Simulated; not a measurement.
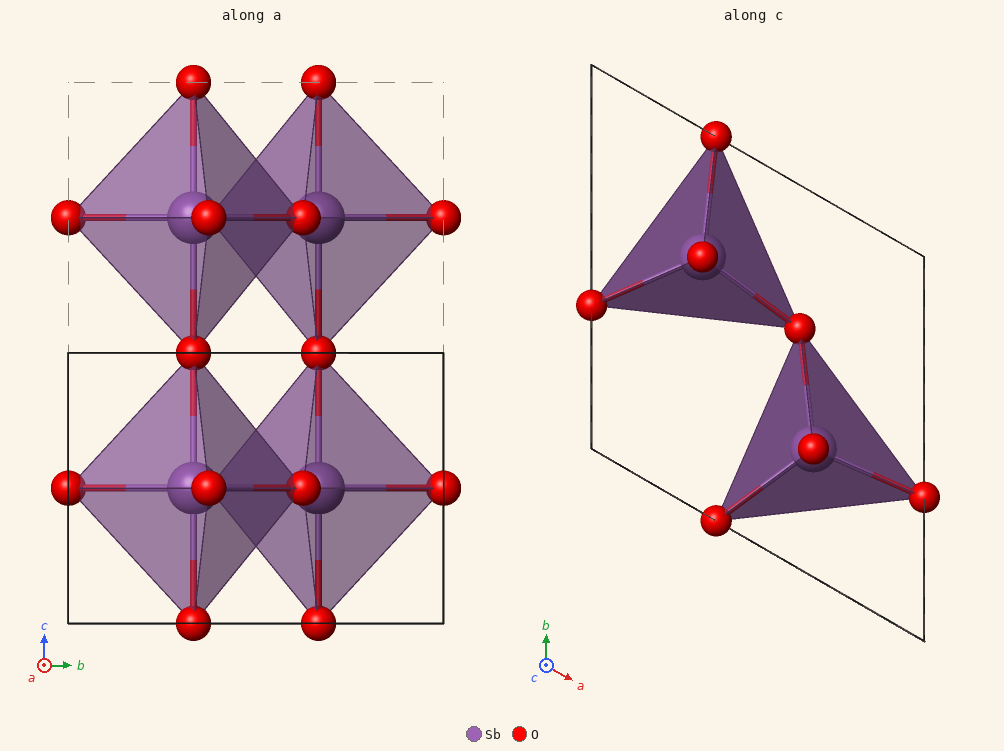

We look at a polyhedral model of the crystal along the a axis and along the c axis. The simulation cell (solid box) is repeated to 1×1×2 cells.

The program read this input:
```yaml
crystal:
  lattice:
    - [6.1933951485, 0.0, 0.0]
    - [-3.0966975742, 5.3636375342, 0.0]
    - [0.0, 0.0, 3.8659726529]
  atoms:
    - { symbol: Sb, position: [0.3333333333, 0.6666666667, 0.5] }
    - { symbol: Sb, position: [0.6666666667, 0.3333333333, 0.5] }
    - { symbol: O, position: [0.3333333333, 0.6666666667, 0.0] }
    - { symbol: O, position: [0.0, 0.3741488461, 0.5] }
    - { symbol: O, position: [0.6258511539, 0.6258511539, 0.5] }
    - { symbol: O, position: [0.3741488461, 0.0, 0.5] }
    - { symbol: O, position: [0.6666666667, 0.3333333333, 0.0] }
basis:
  ecutwfc: 420
kpoints:
  mp_grid: { grid: [6, 6, 10] }
  band_path:
    path:
      - [[0.0, 0.0, 0.0], [0.5, 0.0, 0.0], [0.33333333, 0.33333333, 0.0], [0.0, 0.0, 0.0], [0.0, 0.0, 0.5], [0.5, 0.0, 0.5], [0.33333333, 0.33333333, 0.5], [0.0, 0.0, 0.5]]
      - [[0.5, 0.0, 0.5], [0.5, 0.0, 0.0]]
      - [[0.33333333, 0.33333333, 0.5], [0.33333333, 0.33333333, 0.0]]
    npoints: 14
hamiltonian:
  xc: pbe
scf:
  occupations: { method: gaussian, width: 0.01 }
  n_extra_bands: 17
output:
  forces: true
  stress: true
  eigenvalues: true
  populations: true
  dos: { projected: true, de: 0.02, nscf_kmesh: { grid: [8, 8, 12] } }
  bader: true
  write_density: true
  write_potential: true
  elf: true
  volumetric_format: npy
```
Run as:
```sh
dft run input.yaml --threads 1 --pin off --max-ram 2048MiB --backend cpu --events-out ev --progress --plain --runs-dir out
```

Calculation details: DFT PBE, scalar-relativistic, plane waves, PAW; a 420 eV plane-wave basis, 6×6×10 k-mesh, Gaussian smearing of 0.01 eV, no spin polarisation.

How large a gap does the method give, if there is one?

A semiconductor at this level, with a gap of 0.17 eV, indirect; the smallest direct gap is 1.04 eV.

How far is the cell from zero pressure?

The computed pressure is 0.0 GPa, close to zero.

It goes back to a structure type filled with these elements by a generator (whether the compound takes this form wasn't checked). Earlier steps of the study may have refined or changed the cell and positions. It was the input of a calculation with the program.

Run time: the PBE single point behind this (7 atoms in its input) needed 95 s of wall time on one thread of Intel Xeon 6975P-C (Granite Rapids), with a peak memory of 0.73 GiB. The host was shared, and the program was a development build.
